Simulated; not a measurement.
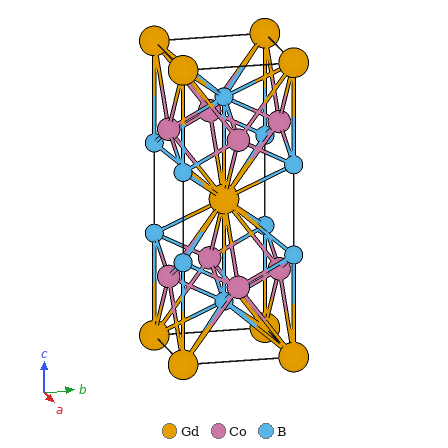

System: GdCo₂B₂, space group I4/mmm (No. 139) (cell built by us, not taken from a database). The picture shows the conventional cell.

Starting cell:
```
CELL_PARAMETERS angstrom
-1.76588 1.76588 4.71849
1.76588 -1.76588 4.71849
1.76588 1.76588 -4.71849
ATOMIC_POSITIONS crystal
Gd 0.00000 0.00000 0.00000
Co 0.75000 0.25000 0.50000
Co 0.25000 0.75000 0.50000
B 0.34668 0.34668 0.00000
B 0.65332 0.65332 0.00000
```

One of the inputs:
```
crystal:
  lattice:
    - [-1.7657947947, 1.7657947947, 4.7189264398]
    - [1.7657947947, -1.7657947947, 4.7189264398]
    - [1.7657947947, 1.7657947947, -4.7189264398]
  atoms:
    - { symbol: Gd, position: [0.0, 0.0, 0.0], spin: 7.75 }
    - { symbol: Co, position: [0.75, 0.25, 0.5], spin: -0.05 }
    - { symbol: Co, position: [0.25, 0.75, 0.5], spin: -0.05 }
    - { symbol: B, position: [0.3462942173, 0.3462942173, 0.0] }
    - { symbol: B, position: [0.6537057827, 0.6537057827, 0.0] }
basis:
  ecutwfc: 420
  ecutrho_ratio: 4
kpoints:
  mp_grid: { grid: [10, 10, 10] }
hamiltonian:
  xc: blyp
  dispersion: d3bj
  hubbard:
    sites:
      - { species: Gd, l: f, u_eff: 6.0, starting_ns: start.occupation_matrices }
    ns_hold: { iters: 6 }
scf:
  occupations: { method: gaussian, width: 0.05 }
  lower_state_search: "off"
output:
  forces: true
  stress: true
  eigenvalues: true
  populations: true
magnetization:
  spin_polarized: true
relax:
  f_tol: 0.01
  max_steps: 40
  cell: { stress_tol: 0.1, fix: [volume] }
```

Launched with:
```bash
dft run input.yaml --threads 8 --pin off --max-ram 12288MiB --backend cpu --events-out ev --progress --plain --runs-dir out
```

How it was computed, with an electronic-structure code: plane-wave density functional theory, PAW datasets, Gaussian smearing 0.05 eV: equation of state, the given zero-pressure cell scaled in volume with shape and atoms relaxed (as far as symmetry leaves them free). Level: BLYP with D3(BJ), collinear spin. Hubbard U_eff: Gd 6 eV. The state reached is ferromagnetic.

- exact exchange fraction: 0
- fraction rule: fixed
- exchange screening: 0 1/Å
- wave cutoff: 420 eV
- k mesh: 10×10×10

V(given) is 11.77 Å³/atom.

Describe the result: the energy above the given cell and pressure against V/V(given). The V/V(given) takes the values 0.96, 0.98, 1.00, 1.02, 1.04.

The energy above the given cell is 8.90 meV/atom at V/V(given) 0.96 and 8.39 meV/atom at 1.04; the lowest computed point is at V/V(given) 1.00 (0.00 meV/atom), and no other minimum shows among the points. The pressure falls from 6.39 GPa at V/V(given) 0.96 to −5.42 GPa at 1.04, and changes sign near 1.00. The bulk modulus is 147 GPa. The bulk modulus pressure slope is 3.91.

```
V/V(given)  energy above the given cell (meV/atom)  pressure (GPa)
      0.96                                    8.90            6.39
      0.98                                    2.07            3.00
      1.00                                    0.00           -0.11
      1.02                                    2.24           -2.89
      1.04                                    8.39           -5.42
```

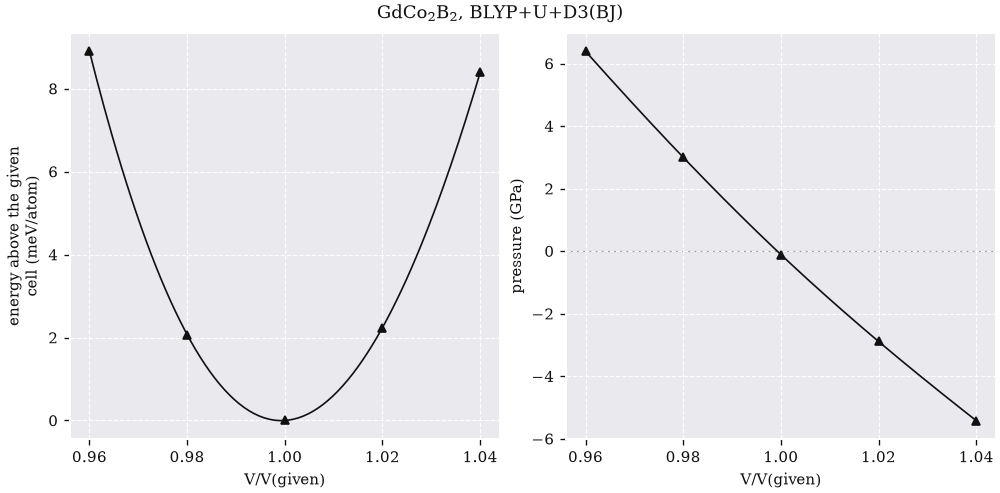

Limits of the calculation: filled bands differ between k-points; no spin-orbit coupling, which matters for these elements; state of the open shells carried from another run.

Timing: 5 of the runs behind this (inputs of 5 atoms) needed 25 to 30 s of wall time each (median 26 s), on 8 threads of Arm Neoverse V1. The hosts were shared, so the times are rough. The program was a development build.
